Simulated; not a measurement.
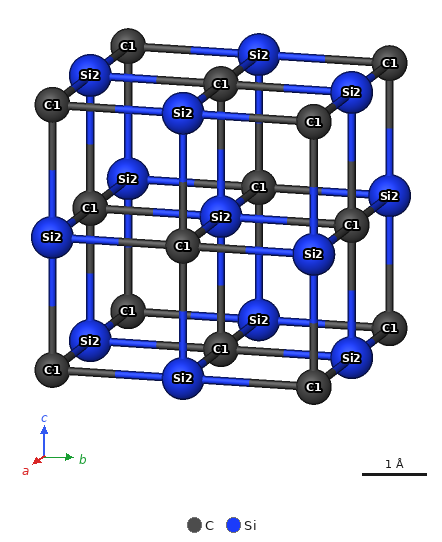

Figure 1. The input geometry of run 1 (ball-and-stick view of the cell 4 times as large as that of the calculation, set on its symmetry axes, seen slightly off an axis; atoms are numbered from 1 in the order of the input). An atom can appear more than once, as a periodic image. Near neighbours in the periodic cell (some may lie outside the picture): C has 6 Si at 2.14 Å; Si has 6 C at 2.14 Å.

**Two runs on SiC**

System: SiC (Fm-3m, 2 atoms in the cell).
Method of run 1: DFT PBE0, scalar-relativistic, plane waves, PAW, no spin polarisation.

Text and figures count atoms from 1; the logs count them from 0 in places.

### Input file, run 1
```yaml
crystal:
  lattice:
    - [0.0, 2.1351308635, 2.1351308635]
    - [2.1351308635, 0.0, 2.1351308635]
    - [2.1351308635, 2.1351308635, 0.0]
  atoms:
    - { symbol: C, position: [0.0, 0.0, 0.0] }
    - { symbol: Si, position: [0.5, 0.5, 0.5] }
basis:
  ecutwfc: 420
kpoints:
  mp_grid: { grid: [8, 8, 8] }
hamiltonian:
  xc: pbe0
scf:
  occupations: { method: gaussian, width: 0.05 }
output:
  forces: true
  stress: true
  eigenvalues: true
```

Launched with:
```bash
dft run input.yaml --threads 4 --pin off --max-ram 12288MiB --backend cpu --events-out ev --progress --plain --runs-dir out
```

Hardware: 4 threads of Arm Neoverse V2, 24 GiB of memory available, shared host.

### Output, shortened to warnings, some set-up lines, iterations and results (run 1)
```
Warning: output.stress: scf.convergence.dr2_threshold = 1e-7 eV (the SCF's general default) is looser than the 2e-10 eV advised for a printed stress (1e-10 eV for each atom of the cell: 2). What an SCF threshold leaves in a stress goes as its square root, and in the free energy as the threshold itself, and one threshold admits the most on a small cell: of the crystals measured, under no hybrid …
Warning: output.stress: scf.exx.energy_threshold = 1e-6 eV is looser than the 2e-8 eV advised for a stress under a hybrid functional (1e-8 eV for each atom of the cell: 2). Every SCF of the exchange loop can meet its threshold on dr2 while the loop round them stops early: no threshold on dr2 bounds what that leaves in the stress. Set scf.exx.energy_threshold to 2e-8 eV or tighter. The threshold …
Basis set: ecut = 420 eV, 339 PW (Γ), exchange–correlation on 48×48×48 points (8 copies of the dense FFT grid, shifted against one another)
Symmetry: 48 space group operations
k-points: 29 of 512
Initial density: superposition of atomic densities (neutral atoms: chi_scale 0, normalization atom), corrected by the library's trained network
[...]
SCF iter   1: F=—  HF=-885.434873 eV  |F-HF|=—  |Δ(HF+E_count)|=         —  Δρ=4.08e-3  dr2=3.74e-3  ethr=1.77e-3  ⟨swp⟩=6.2  Hψ=1068  notcnv=0
SCF iter   2: F=—  HF=-885.434127 eV  |F-HF|=—  |Δ(HF+E_count)|=   7.46e-4  Δρ=1.44e-3  dr2=2.80e-4  ethr=3.48e-6  ⟨swp⟩=2.0  Hψ=894  notcnv=0  defer=2
SCF iter   3: F=—  HF=-885.434107 eV  |F-HF|=—  |Δ(HF+E_count)|=   1.99e-5  Δρ=5.99e-4  dr2=2.47e-5  ethr=3.48e-6  ⟨swp⟩=2.6  Hψ=368  notcnv=0  defer=1
SCF iter   4: F=—  HF=-885.434150 eV  |F-HF|=—  |Δ(HF+E_count)|=   4.26e-5  Δρ=5.63e-5  dr2=6.82e-7  ethr=3.09e-7  ⟨swp⟩=3.1  Hψ=418  notcnv=0  defer=1
SCF iter   5: F=—  HF=-885.434150 eV  |F-HF|=—  |Δ(HF+E_count)|=   1.72e-7  Δρ=1.06e-5  dr2=1.98e-8  ethr=8.53e-9  ⟨swp⟩=2.8  Hψ=379  notcnv=0  defer=1
[... 64 lines ...]
SCF iter   1: F=—  HF=-885.978955 eV  |F-HF|=—  |Δ(HF+E_count)|=         —  Δρ=3.55e-5  dr2=2.96e-6  ethr=1.89e-9  ⟨swp⟩=5.2  Hψ=878  notcnv=0
SCF iter   2: F=—  HF=-885.979013 eV  |F-HF|=—  |Δ(HF+E_count)|=   5.73e-5  Δρ=1.68e-5  dr2=8.53e-7  ethr=1.89e-9  ⟨swp⟩=3.1  Hψ=458  notcnv=0
SCF iter   3: F=—  HF=-885.979014 eV  |F-HF|=—  |Δ(HF+E_count)|=   1.31e-6  Δρ=1.60e-5  dr2=7.98e-8  ethr=7.72e-10  ⟨swp⟩=3.2  Hψ=470  notcnv=0
SCF iter   4: F=-885.979014 eV  HF=-885.979014 eV  |F-HF|=3.72e-10  |Δ(HF+E_count)|=   1.01e-8  Δρ=1.96e-6  dr2=1.02e-9  ethr=7.40e-10  ⟨swp⟩=2.7  Hψ=389  notcnv=0
SCF 9 converged in 4 iterations: F = -885.979014 eV  dr2 = 1.02e-9
  Residual-converged pass: ⟨swp⟩=3.1  Hψ=459  notcnv=0  max |occ|·‖R‖ = 1.5e-6 eV (tolerance 1.6e-6 eV)  dr2=9.88e-10  dr2_onsite=4.74e-11  max |Δocc| = 1.9e-11
hybrid outer 8: dexx = +6.689e-10 eV, tail = 2.18e-8 eV, Δε = 4.76e-4 eV (about 6.10e-4 eV left of the loop's levels), ΔF = 6.00e-31 eV/Å (tail 1.25e-30)
at 13 of the mixer's solves, all of them in the SCFs whose states led to this one, it left a direction of its history that read negative out of its fit and stepped the other way along it
hybrid SCF converged: 8 outer / 58 inner (+7 warm-up), last move |dexx| = 6.69e-10 eV, tail = 2.18e-8 eV
Stability not checked: this state was not tested for a lower state beside it, because the functional holds exact exchange (a hybrid, or Hartree-Fock), whose exchange loop this test does not read (fock_operator; see scf.lower_state_search)
Free energy (F): -885.979014 eV
Frozen-core exchange: fock
Harris-Foulkes:  -885.979014 eV  (|F-HF|=3.72e-10)
Internal energy: -885.978487 eV  (E = F + TS)
E sigma→0 (E₀):  -885.978751 eV
Entropy (-TS):   -0.000527 eV (-0.263 meV/atom)
Fermi energy:    11.278916 eV
--- Per-component energies (eV) ---
  E_band       = 28.604166
  E_kinetic    = 129.930673
  E_local      = -62.030871  (includes V_loc(G=0)·N_el)
  E_nonlocal   = 46.874890
  E_hartree    = 20.353201
  E_xc         = -80.403472
  E_vxc        = -83.294684  (∫ρ·V_xc dr)
  E_exx        = -17.612034  (= α·E_x^exact, valence–valence)
  E_paw        = -616.854466  (= ΣΔE_a)
  E_vpaw       = -8.358184  (= ΣTr[D̂ρ^β])
  E_aug_tail   = 0.000010  (compensation charges beyond the density's cutoff)
  E_ewald      = -306.162613
  E_core_change = -0.073806  (= ΣΔE_core)
  E_smearing   = -0.000527  (= −TS)
  E_closure    = 0.000001  (closes the sum)
  Σ components = -885.979014   (vs F -885.979014, Δ=-1.14e-13)
--- Forces (eV/Å), atoms counted from 1 ---
  atom   1  C     -0.00000000     0.00000000     0.00000000
  atom   2  Si    -0.00000000    -0.00000000    -0.00000000
  max |Σ_I F_I| component: 1.22e-30 eV/Å
--- Stress (GPa, compression-positive) ---
      -37.768138       0.000000       0.000000
        0.000000     -37.768138      -0.000000
       -0.000000      -0.000000     -37.768138
  P = ⅓ Tr σ = -37.7681 GPa (-377.681 kbar)
```

For run 2 the input was changed thus:
```diff
-    - [0.0, 2.1351308635, 2.1351308635]
-    - [2.1351308635, 0.0, 2.1351308635]
-    - [2.1351308635, 2.1351308635, 0.0]
+    - [0.0, 2.0026086832, 2.0026086832]
+    - [2.0026086832, 0.0, 2.0026086832]
+    - [2.0026086832, 2.0026086832, 0.0]
```

Predict how the results change.

With the same functional and potentials, run 2 lies 238.1 meV per atom lower. A gap of 0.62 eV opens on the mesh, where run 1 has none. The pressure goes from −37.77 to −0.35 GPa. The volume per atom goes from 9.73 to 8.03 Å³. The SCF takes 24 iterations against 65. The plane waves at Γ go from 339 to 331. On the same kind of shared host run 2 took about 0.62 times as long.

### Output, shortened to warnings, some set-up lines, iterations and results (run 2)
```
Warning: output.stress: scf.convergence.dr2_threshold = 1e-7 eV (the SCF's general default) is looser than the 2e-10 eV advised for a printed stress (1e-10 eV for each atom of the cell: 2). What an SCF threshold leaves in a stress goes as its square root, and in the free energy as the threshold itself, and one threshold admits the most on a small cell: of the crystals measured, under no hybrid …
Warning: output.stress: scf.exx.energy_threshold = 1e-6 eV is looser than the 2e-8 eV advised for a stress under a hybrid functional (1e-8 eV for each atom of the cell: 2). Every SCF of the exchange loop can meet its threshold on dr2 while the loop round them stops early: no threshold on dr2 bounds what that leaves in the stress. Set scf.exx.energy_threshold to 2e-8 eV or tighter. The threshold …
Basis set: ecut = 420 eV, 331 PW (Γ), exchange–correlation on 40×40×40 points (8 copies of the dense FFT grid, shifted against one another)
Symmetry: 48 space group operations
k-points: 29 of 512
Initial density: superposition of atomic densities (neutral atoms: chi_scale 0, normalization atom), corrected by the library's trained network
[...]
SCF iter   1: F=—  HF=-885.668860 eV  |F-HF|=—  |Δ(HF+E_count)|=         —  Δρ=1.08e-2  dr2=2.09e-2  ethr=1.77e-3  ⟨swp⟩=6.4  Hψ=1085  notcnv=0
SCF iter   2: F=—  HF=-885.662339 eV  |F-HF|=—  |Δ(HF+E_count)|=   6.52e-3  Δρ=2.86e-3  dr2=9.83e-4  ethr=1.23e-5  ⟨swp⟩=2.1  Hψ=966  notcnv=0  defer=1
SCF iter   3: F=—  HF=-885.662139 eV  |F-HF|=—  |Δ(HF+E_count)|=   1.99e-4  Δρ=8.41e-4  dr2=4.42e-5  ethr=1.23e-5  ⟨swp⟩=2.6  Hψ=379  notcnv=0
SCF iter   4: F=—  HF=-885.662183 eV  |F-HF|=—  |Δ(HF+E_count)|=   4.34e-5  Δρ=1.75e-4  dr2=5.10e-6  ethr=5.53e-7  ⟨swp⟩=2.9  Hψ=403  notcnv=0
SCF iter   5: F=—  HF=-885.662181 eV  |F-HF|=—  |Δ(HF+E_count)|=   1.29e-6  Δρ=3.38e-5  dr2=1.63e-7  ethr=6.37e-8  ⟨swp⟩=2.2  Hψ=359  notcnv=0
[... 19 lines ...]
SCF iter   1: F=—  HF=-886.455132 eV  |F-HF|=—  |Δ(HF+E_count)|=         —  Δρ=4.56e-5  dr2=3.01e-6  ethr=1.32e-7  ⟨swp⟩=4.5  Hψ=609  notcnv=0
SCF iter   2: F=—  HF=-886.455132 eV  |F-HF|=—  |Δ(HF+E_count)|=   1.46e-7  Δρ=6.23e-6  dr2=2.63e-6  ethr=4.76e-9  ⟨swp⟩=3.0  Hψ=408  notcnv=0
SCF iter   3: F=—  HF=-886.455194 eV  |F-HF|=—  |Δ(HF+E_count)|=   6.22e-5  Δρ=1.24e-5  dr2=3.00e-8  ethr=3.73e-11  ⟨swp⟩=4.3  Hψ=687  notcnv=0
SCF iter   4: F=-886.455194 eV  HF=-886.455194 eV  |F-HF|=4.21e-12  |Δ(HF+E_count)|=   9.29e-9  Δρ=1.33e-6  dr2=9.20e-9  ethr=3.73e-11  ⟨swp⟩=3.3  Hψ=476  notcnv=0
SCF 5 converged in 4 iterations: F = -886.455194 eV  dr2 = 9.20e-9
  Residual-converged pass: ⟨swp⟩=2.0  Hψ=346  notcnv=0  max |occ|·‖R‖ = 2.2e-6 eV (tolerance 2.4e-6 eV)  dr2=9.19e-9  dr2_onsite=8.05e-12  max |Δocc| = 6.8e-29
hybrid outer 4: dexx = +1.162e-7 eV, tail = 2.52e-8 eV, Δε = 5.37e-3 eV (about 1.60e-3 eV left of the loop's levels)
hybrid SCF converged: 4 outer / 17 inner (+7 warm-up), last move |dexx| = 1.16e-7 eV, tail = 2.52e-8 eV
Stability not checked: this state was not tested for a lower state beside it, because the functional holds exact exchange (a hybrid, or Hartree-Fock), whose exchange loop this test does not read (fock_operator; see scf.lower_state_search)
Free energy (F): -886.455194 eV
Frozen-core exchange: fock
Harris-Foulkes:  -886.455194 eV  (|F-HF|=4.21e-12)
Internal energy: -886.455194 eV  (E = F + TS)
E sigma→0 (E₀):  -886.455194 eV
Fermi energy:    14.241318 eV
--- Per-component energies (eV) ---
  E_band       = 45.541934
  E_kinetic    = 141.825751
  E_local      = -49.749919  (includes V_loc(G=0)·N_el)
  E_nonlocal   = 48.079577
  E_hartree    = 19.558775
  E_xc         = -83.236877
  E_vxc        = -86.986184  (∫ρ·V_xc dr)
  E_exx        = -18.736879  (= α·E_x^exact, valence–valence)
  E_paw        = -617.698971  (= ΣΔE_a)
  E_vpaw       = -9.271013  (= ΣTr[D̂ρ^β])
  E_aug_tail   = 0.000010  (compensation charges beyond the density's cutoff)
  E_ewald      = -326.422856
  E_core_change = -0.073806  (= ΣΔE_core)
  E_smearing   = -0.000000  (= −TS)
  E_closure    = 0.000000  (closes the sum)
  Σ components = -886.455194   (vs F -886.455194, Δ=-1.14e-13)
--- Forces (eV/Å), atoms counted from 1 ---
  atom   1  C     -0.00000000     0.00000000     0.00000000
  atom   2  Si    -0.00000000    -0.00000000    -0.00000000
  max |Σ_I F_I| component: 1.25e-30 eV/Å
--- Stress (GPa, compression-positive) ---
       -0.349910      -0.000000      -0.000000
       -0.000000      -0.349910      -0.000000
       -0.000000      -0.000000      -0.349910
  P = ⅓ Tr σ = -0.3499 GPa (-3.499 kbar)
```

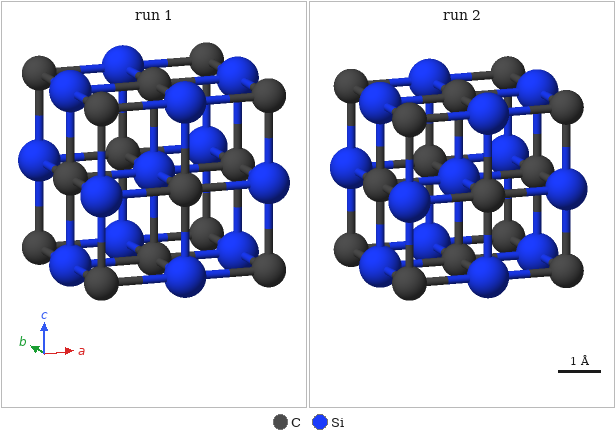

Figure 2. The two input geometries at one scale (ball-and-stick view of the cell 4 times as large as that of the calculation, set on its symmetry axes, seen slightly off an axis). No atom moves by more than 0.005 Å relative to the cell. Cell: a = b = c 4.270 → 4.005 Å (−6.2 %). Volume −17.5 %. Among the contacts that change: C–Si 2.135 → 2.003 Å.

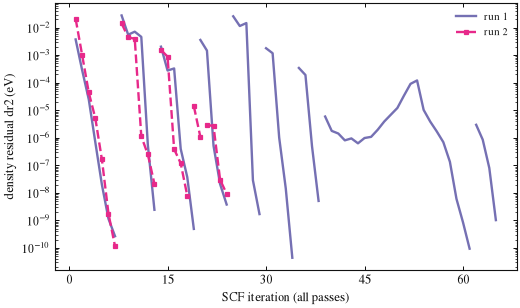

Figure 3. Convergence of the two runs: density residual dr2 against the SCF iteration. A break in a curve parts two SCF passes. Run 1 takes 65 iterations in all, and run 2 takes 24.

### The two runs side by side

| quantity | run 1 | run 2 |
| --- | --- | --- |
| outcome | converged | converged |
| free energy per atom (eV) | −442.9895 | −443.2276 |
| gap on the mesh (eV) | 0.00 | 0.62 |
| pressure (GPa) | −37.77 | −0.35 |
| volume per atom (Å³) | 9.73 | 8.03 |
| largest force (eV/Å) | 0.000 | 0.000 |
| SCF iterations | 65 | 24 |
| irreducible k-points | 29 | 29 |
| plane waves at Γ | 339 | 331 |
| wall time (shared host) | 8.8 s | 5.5 s |

For both runs: Warnings: the exchange loop's threshold is looser than advised for the stress; the SCF threshold is looser than advised for the printed stress. For run 1: The cell is under a tension of 38 GPa at this level, so it is not at its volume of zero pressure.
